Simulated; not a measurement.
# Mn: 6 runs along one coordinate

System: Mn (P6₃/mmc, 2 atoms in the cell).
Method: DFT, PBEsol, plane waves (420 eV) with PAW, scalar-relativistic, no spin polarisation.

The 6 runs differ only in the geometry, by an even scaling of the cell at fixed fractional positions.

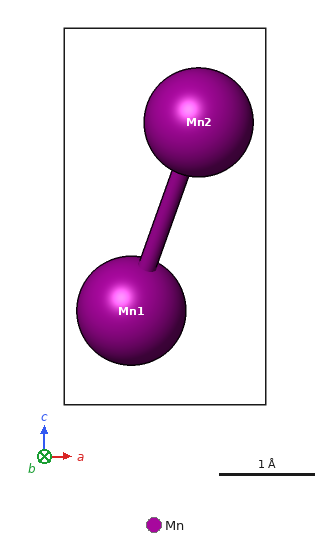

Figure 1. The structure of run 4 (ball-and-stick view of the cell of the calculation, along the b axis; atoms are numbered from 1 in the order of the input).

## Input of run 4
```yaml
crystal:
  lattice:
    - [2.4535099019, 0.0, 0.0]
    - [-1.2267549509, 2.1248019035, 0.0]
    - [0.0, 0.0, 3.9634435015]
  atoms:
    - { symbol: Mn, position: [0.3333333333, 0.6666666667, 0.25] }
    - { symbol: Mn, position: [0.6666666667, 0.3333333333, 0.75] }
hamiltonian:
  xc: pbesol
  pseudopotentials:
    kind: paw
    paw:
      Mn: "pseudopotentials/Mn.paw"
basis:
  ecutwfc: 420
  fft_grid_basis: typed
kpoints:
  mp_grid: { grid: [17, 17, 9], shift: [0, 0, 0] }
magnetization:
  spin_polarized: false
scf:
  occupations: { method: fermi_dirac, width: 0.1 }
  lower_state_search: "off"
output:
  stress: true
```

Run 2 differs from it as follows:
```diff
-    - [2.4535099019, 0.0, 0.0]
-    - [-1.2267549509, 2.1248019035, 0.0]
-    - [0.0, 0.0, 3.9634435015]
+    - [2.3862563156, 0.0, 0.0]
+    - [-1.1931281578, 2.0665585893, 0.0]
+    - [0.0, 0.0, 3.8548008629]
```

## Results, with one run withheld

| run | volume per atom (Å³) | free energy per atom, from the lowest run given (meV) | pressure (GPa) |
| --- | --- | --- | --- |
| 1 | 9.091 | 179.64 | 51.98 |
| 2 | 9.505 | ? | ? |
| 3 | 9.918 | 17.13 | 13.77 |
| 4 | 10.331 | 0.00 | 0.01 |
| 5 | 10.744 | 14.80 | −11.08 |
| 6 | 11.571 | 116.56 | −27.19 |

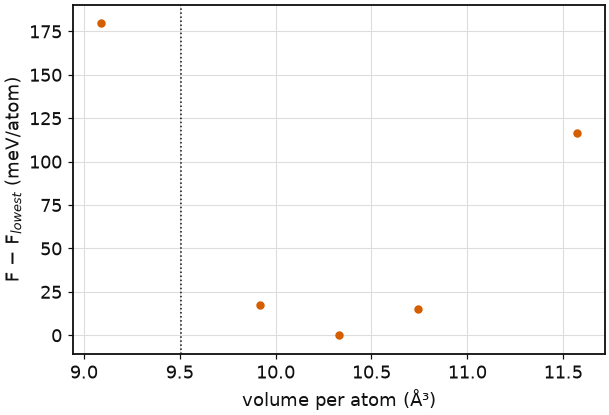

Figure 2. Free energy per atom of the runs given; the dotted line marks run 2.

Estimate the energy of run 2 from the others.

A cubic polynomial in V^(−2/3) (the Birch–Murnaghan form), fitted to the 5 runs given, misses them by at most 0.04 meV per atom. With x = V^(−2/3) − 0.21157 Å⁻², it reads F = 0.3245 + 762.47 x + 5.0294e+05 x² + 4.3439e+05 x³ (meV per atom). At run 2 it gives 73.66 meV per atom, and the run itself gives 73.84. The slope of the fit gives a pressure −dF/dV of 30.77 GPa there, and the run prints 30.82 GPa. The two needn't agree exactly: the fit is approximate, and the printed stress carries an error of its own. The fit has its minimum at 10.331 Å³ per atom, where V d²F/dV² gives 308 GPa. Cell shape and fractional positions are held, so this is the stiffness under even scaling; the relaxed bulk modulus wasn't computed.

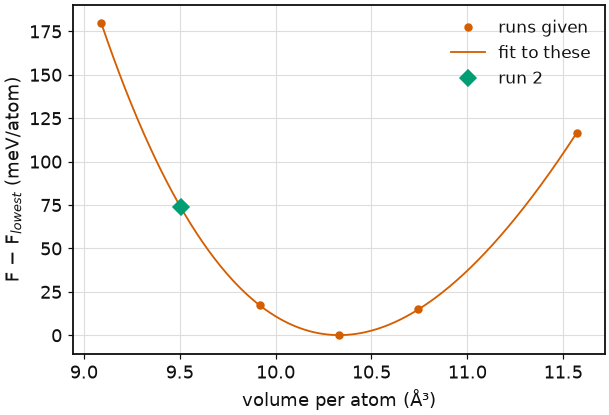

Figure 3. The fit and the withheld run.

## Output, shortened to warnings, some set-up lines, iterations and results (run 2)
```
Warning: [file] the record states the generating functional pbe (its physics header spells it `PBE`), which answers neither for hamiltonian.xc's functional nor for the pbesol family's — results may be inconsistent (PPs are generated against a specific XC)
Basis set: ecut = 420 eV, 373 PW (Γ)
Symmetry: 24 space group operations
k-points: 165 of 2601
Initial density: superposition of atomic densities (neutral atoms: chi_scale 0, normalization atom), corrected by the library's trained network
[...]
SCF iter   1: F=—  HF=-7737.442136 eV  |F-HF|=—  |Δ(HF+E_count)|=         —  Δρ=1.68e-2  dr2=2.76e-2  ethr=1.77e-3  ⟨swp⟩=3.4  Hψ=11533  notcnv=0
SCF iter   2: F=—  HF=-7737.436801 eV  |F-HF|=—  |Δ(HF+E_count)|=   5.34e-3  Δρ=5.34e-3  dr2=2.63e-3  ethr=9.21e-5  ⟨swp⟩=2.4  Hψ=6612  notcnv=0
SCF iter   3: F=—  HF=-7737.436405 eV  |F-HF|=—  |Δ(HF+E_count)|=   3.96e-4  Δρ=1.10e-3  dr2=9.16e-5  ethr=8.77e-6  ⟨swp⟩=2.1  Hψ=4634  notcnv=0
SCF iter   4: F=—  HF=-7737.436403 eV  |F-HF|=—  |Δ(HF+E_count)|=   2.28e-6  Δρ=2.26e-4  dr2=5.15e-6  ethr=3.05e-7  ⟨swp⟩=2.0  Hψ=5330  notcnv=0
SCF iter   5: F=—  HF=-7737.436404 eV  |F-HF|=—  |Δ(HF+E_count)|=   9.35e-7  Δρ=6.99e-5  dr2=3.11e-7  ethr=1.72e-8  ⟨swp⟩=2.1  Hψ=4394  notcnv=0
SCF iter   6: F=-7737.436404 eV  HF=-7737.436404 eV  |F-HF|=2.83e-8  |Δ(HF+E_count)|=   8.29e-8  Δρ=1.85e-5  dr2=3.73e-8  ethr=3.33e-10  ⟨swp⟩=5.2  Hψ=13537  notcnv=0
SCF 1 converged in 6 iterations: F = -7737.436404 eV  dr2 = 3.73e-8
SCF converged after 6 iterations
Free energy (F): -7737.436404 eV
Harris-Foulkes:  -7737.436404 eV  (|F-HF|=2.83e-8)
Internal energy: -7737.357725 eV  (E = F + TS)
E sigma→0 (E₀):  -7737.397064 eV
Entropy (-TS):   -0.078679 eV (-39.340 meV/atom)
Fermi energy:    23.137015 eV
--- Per-component energies (eV) ---
  E_band       = -228.439198
  E_kinetic    = 626.375838
  E_local      = -2863.983538  (includes V_loc(G=0)·N_el)
  E_nonlocal   = 474.948673
  E_hartree    = 1208.787910
  E_xc         = -233.807886
  E_vxc        = -300.941337  (∫ρ·V_xc dr)
  E_paw        = -2532.598769  (= ΣΔE_a)
  E_vpaw       = -582.428490  (= ΣTr[D̂ρ^β])
  E_aug_tail   = -0.000022  (compensation charges beyond the density's cutoff)
  E_ewald      = -4417.419230
  E_core_change = 0.339301  (= ΣΔE_core)
  E_smearing   = -0.078679  (= −TS)
  E_closure    = -0.000000  (closes the sum)
  Σ components = -7737.436404   (vs F -7737.436404, Δ=0.00e0)
--- Stress (GPa, compression-positive) ---
       30.864932      -0.000000       0.000000
        0.000000      30.864932      -0.000000
        0.000000      -0.000000      30.737602
  P = ⅓ Tr σ = 30.8225 GPa (308.225 kbar)
```

Warnings of the run: the PAW datasets were made with another functional. The run has no spin polarisation, so a magnetic state may lie lower.

Timing: 6 timed runs behind this (PBEsol equation of state; inputs of 2 atoms) took 1.4 to 1.6 s of wall time each (median 1.5 s), on 2 threads of Arm Neoverse V2. The hosts were shared, so the times are rough. The program was a development build.
